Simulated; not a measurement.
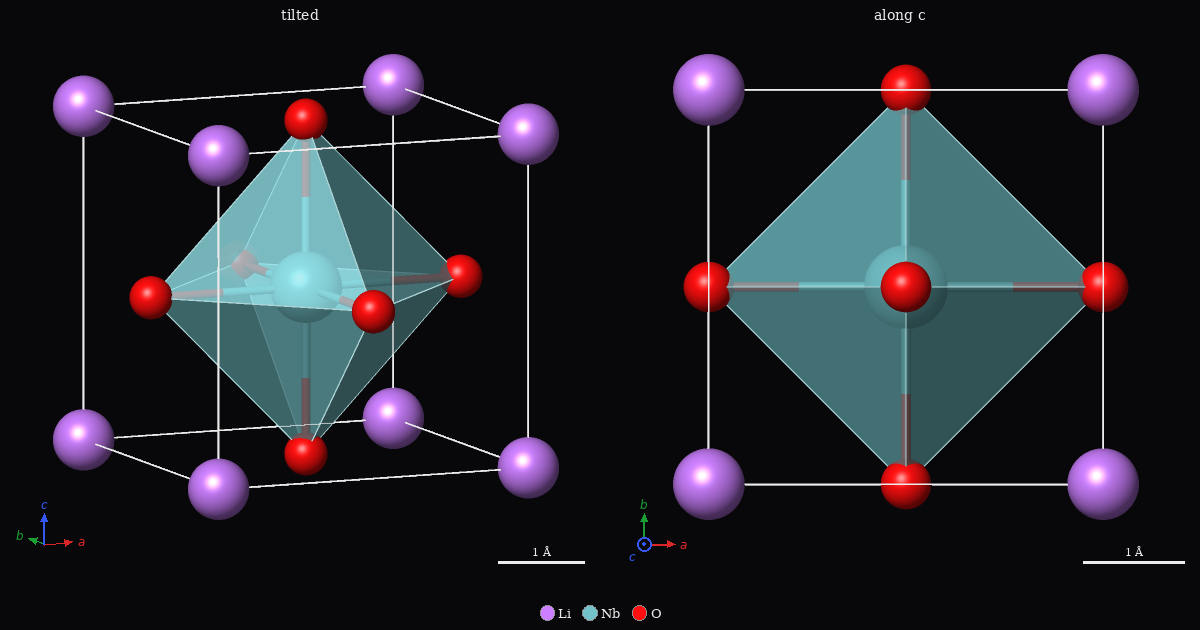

Polyhedral drawing of the structure, looking slightly off an axis and along the c axis. One conventional unit cell is framed, with atoms on its boundary repeated.

LiNbO3, cubic perovskite, space group Pm-3m (No. 221), a = 3.933 Å, b = 3.933 Å, c = 3.933 Å, α = 90.00°, β = 90.00°, γ = 90.00°. Its origin is a structure type filled with these elements by a generator (whether the compound takes this form wasn't checked). Earlier steps of the study may have refined or changed the cell and positions. An electronic-structure calculation with the program was run on it.

This one geometry was computed with an electronic-structure code (DFT, plane waves, PAW) at three levels of theory: r2SCAN, PBE and HSE06. It was relaxed beforehand with r2SCAN.

> Which level gives the highest pressure at this volume, and what does that say about its equilibrium volume?

Highest: PBE (3.3 GPa), which points to the largest equilibrium volume. Lowest, with the smallest volume: HSE06 (-2.9 GPa). Levels within 0.5 GPa of each other can't be told apart.

> How does the band gap change with the level of theory?

PBE: a gap of 1.74 eV, indirect; r2SCAN: a gap of 2.13 eV, indirect; HSE06: a gap of 3.00 eV, indirect.

> Collect the results in a table.

| level | cutoff (eV) | k-mesh of the run's cell | gap (eV) | pressure (GPa) |
| --- | --- | --- | --- | --- |
| r2SCAN | 500 | 6×6×6 | 2.13 | 0.0 |
| PBE | 420 | 6×6×6 | 1.74 | 3.3 |
| HSE06 | 420 | 4×4×4 | 3.00 | -2.9 |

Gaps are taken on the k-mesh, the band path or extra points of each run.

Wall times with 5 atoms in the input: PBE single point, 1.3 s; r2SCAN single point, 2.9 s; HSE06 single point, 27 s. They ran on 2 threads (processor not recorded). The times give a sense of scale, and aren't a controlled comparison. The program was a development build.
